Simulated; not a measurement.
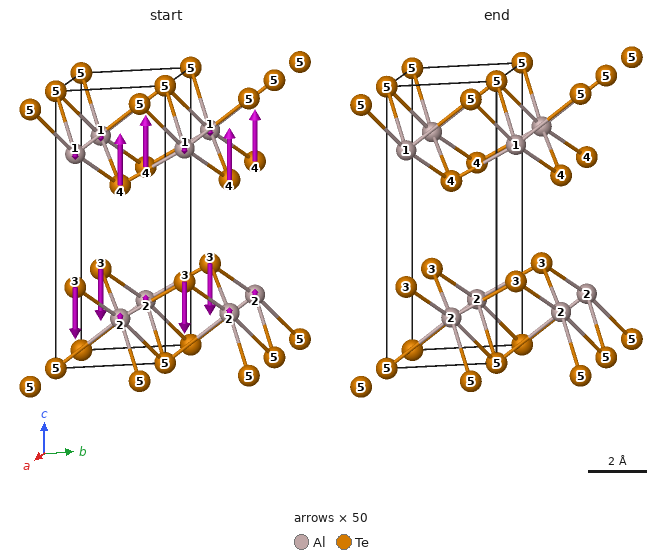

The structure of solid Al₂Te₃ (built on the La2O3-164 type type) before (left) and after (right) a relaxation, at one scale. The purple arrows give the displacements (the part carried along by the change of the cell is left out), 50 times their true length.

Style: ball-and-stick. Shown: the cell of the calculation, repeated 2 × 2 × 1 with one cell outlined, slightly off an axis.

Method: DFT, r2SCAN+rVV10, plane waves, PAW.

Input
```yaml
crystal:
  lattice:
    - [3.9899139952, 2.3e-09, 0.0]
    - [-1.9949569996, 3.4553668776, 0.0]
    - [0.0, 0.0, 9.8046327534]
  atoms:
    - { symbol: Al, position: [0.6666666667, 0.3333333333, 0.8112616271] }
    - { symbol: Al, position: [0.3333333333, 0.6666666667, 0.1887383729] }
    - { symbol: Te, position: [0.6666666667, 0.3333333333, 0.3297276986] }
    - { symbol: Te, position: [0.3333333333, 0.6666666667, 0.6702723014] }
    - { symbol: Te, position: [0.0, 0.0, 0.0] }
kpoints:
  mp_grid: { grid: [6, 6, 2] }
hamiltonian:
  xc: r2scan
  dispersion: rvv10
scf:
  occupations: { method: fermi_dirac, width: 0.03 }
relax:
  f_tol: 0.01
  cell: {}
  max_steps: 120
```

Launched with:
```bash
dft run input.yaml --threads 2 --pin off --max-ram 2211MiB --backend cpu --events-out ev --progress --plain --runs-dir out
```

> What changed between the two?

The largest moves relative to the cell, 0.037 Å, are those of Te3 and Te4. Te3 goes along −c. By element the largest moves are Te 0.037 Å, Al 0.004 Å. The volume changes by +2.5 %, with a = b 3.990 → 4.007 Å (+0.4 %), c 9.805 → 9.971 Å (+1.7 %). Some distances before and after: Al1–Te5 2.955 → 2.985 Å. The space group stays P-3m1 (No. 164). The energy falls by 11.5 meV per cell of the calculation in 4 accepted moves (6 points after the start). The largest force component goes from 0.17 to 0.00037 eV/Å. The pressure goes from 0.75 to 0.00 GPa. The line search rejected the trial step at point 1 of the run, counted from 0. The SCF was repeated once at an unchanged geometry on a basis and grid sized afresh for the cell, which shifted the energy by 0.3 meV per cell of the calculation at most. The run took 80 s on 2 threads of Arm Neoverse V2 (shared host), peak memory 0.96 GiB.
